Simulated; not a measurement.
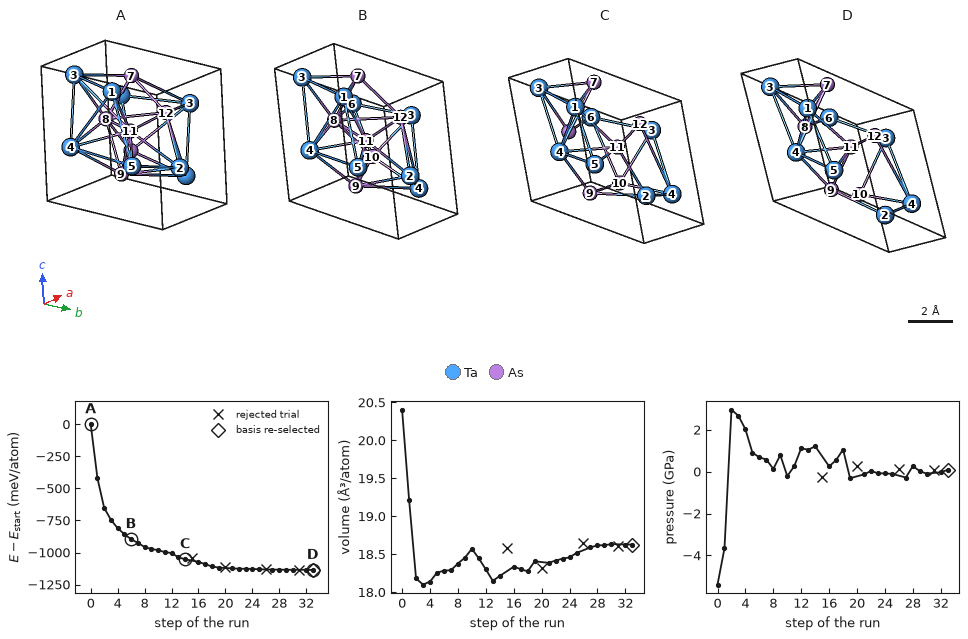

Frames of a relaxation of an amorphous cell of composition TaAs (coarse preliminary run), marked on the history of the run. A ball-and-stick model of the cell of the calculation, seen from a free direction.

Case: atoms packed at random at 1.16 times the crystal's volume.

Method: DFT PBE, scalar-relativistic, plane waves, PAW. (plane-wave cutoff 420 eV; k-point mesh 2 × 2 × 2; occupations gaussian; smearing width 0.1 eV; mesh shifted by (0.5, 0.5, 0.5); no spin polarisation; cell and atoms relaxed; force threshold 0.04 eV/Å; at most 70 steps)

> Describe the path.

Over 28 accepted moves (33 points after the start) the energy falls by 1136 meV per atom. Largest force component: 5.9 eV/Å at the start, 0.011 eV/Å at the end. The pressure goes from −5.39 to 0.09 GPa. The line search rejected the trial steps at points 15, 20, 26, 31 of the run, counted from 0. At 1 point the geometry stayed and the basis and grid were re-selected for the new cell (energy shift of 1.7 meV per atom at most each time). The largest moves relative to the cell, 1.63 Å, are those of As7 and As10. As10 goes along [−1 2 −1]. Largest moves by element: As 1.63 Å, Ta 1.15 Å. The volume changes by −8.7 %, with a 5.870 → 5.889 Å (+0.3 %), b 6.415 → 6.810 Å (+6.2 %), c 6.556 → 6.401 Å (−2.4 %), α 94.3° → 110.2°, β 94.9° → 105.8°, γ 93.0° → 98.4°. Near-neighbour distances that change, for instance: As8–As10 2.288 → 4.519 Å, Ta2–As8 5.063 → 2.889 Å, Ta6–As7 2.921 → 5.058 Å, Ta5–As10 4.824 → 2.777 Å. New near contacts form: Ta1–As7 (3.90 → 2.62 Å), Ta2–As8 (5.06 → 2.89 Å), Ta2–Ta6 (4.37 → 2.93 Å), Ta5–As10 (4.82 → 2.78 Å). Near contacts open: As7–As12 (2.36 → 3.64 Å), As7–As9 (2.37 → 3.27 Å), As8–As10 (2.29 → 4.52 Å), As8–As11 (2.33 → 3.94 Å). Among the angles between lasting bonds that change: Ta5–As7–Ta6 62.9° → 125.0°, Ta2–As7–Ta5 72.3° → 132.8°, Ta2–As10–Ta4 84.6° → 128.3°. Cost: 5.1 min on 2 threads of Arm Neoverse V1, with other jobs on the host, peak memory 0.66 GiB. Energy changes below include the shifts from bases selected anew. From step 0 to 6: As7 moves most (0.97 Å), volume −10.4 %, energy −896 meV per atom. From step 6 to 14: As10 moves most (0.88 Å), volume −0.4 %, energy −157 meV per atom. From step 14 to 33: Ta2 moves most (0.51 Å), volume +2.3 %, energy −83.6 meV per atom.

| step | E − E(0), meV/atom | largest force component, eV/Å | pressure, GPa | volume, Å³/atom | note |
| --- | --- | --- | --- | --- | --- |
| 0 | 0.00 | 5.9020 | -5.39 | 20.404 |  |
| 1 | -420.69 | 3.4799 | -3.66 | 19.221 |  |
| 2 | -652.03 | 1.6220 | 2.96 | 18.181 |  |
| 3 | -744.51 | 1.2758 | 2.67 | 18.101 |  |
| 4 | -810.43 | 0.9695 | 2.03 | 18.140 |  |
| 5 | -856.66 | 0.7647 | 0.91 | 18.257 |  |
| 6 | -895.93 | 0.5340 | 0.68 | 18.285 |  |
| 7 | -924.93 | 0.8615 | 0.58 | 18.290 |  |
| 8 | -956.59 | 0.4073 | 0.13 | 18.379 |  |
| 9 | -972.10 | 0.5498 | 0.79 | 18.455 |  |
| 10 | -981.33 | 0.4868 | -0.21 | 18.572 |  |
| 11 | -996.60 | 0.4382 | 0.26 | 18.445 |  |
| 12 | -1003.86 | 0.8080 | 1.13 | 18.301 |  |
| 14 | -1052.75 | 0.9485 | 1.22 | 18.215 |  |
| 15 | -1044.21 | 1.0015 | -0.24 | 18.578 | rejected |
| 16 | -1072.80 | 0.5565 | 0.25 | 18.336 |  |
| 17 | -1090.50 | 0.3675 | 0.55 | 18.305 |  |
| 18 | -1108.73 | 0.7681 | 1.06 | 18.275 |  |
| 20 | -1114.92 | 0.5219 | 0.25 | 18.318 | rejected |
| 21 | -1123.54 | 0.2035 | -0.13 | 18.387 |  |
| 22 | -1125.98 | 0.1233 | 0.03 | 18.417 |  |
| 23 | -1126.72 | 0.1315 | -0.07 | 18.442 |  |
| 25 | -1130.47 | 0.2673 | -0.10 | 18.518 |  |
| 26 | -1129.65 | 0.6064 | 0.11 | 18.646 | rejected |
| 27 | -1133.30 | 0.1328 | -0.28 | 18.590 |  |
| 28 | -1133.43 | 0.2450 | 0.27 | 18.618 |  |
| 29 | -1134.57 | 0.0595 | 0.02 | 18.619 |  |
| 31 | -1134.50 | 0.0596 | 0.09 | 18.610 | rejected |
| 32 | -1134.68 | 0.0111 | -0.03 | 18.629 |  |
| 33 | -1136.40 | 0.0112 | 0.09 | 18.629 | same geometry, new basis |

Limits of the set-up: the periodic images lie only 5.9 Å apart, so the values are limited by the cell's size.
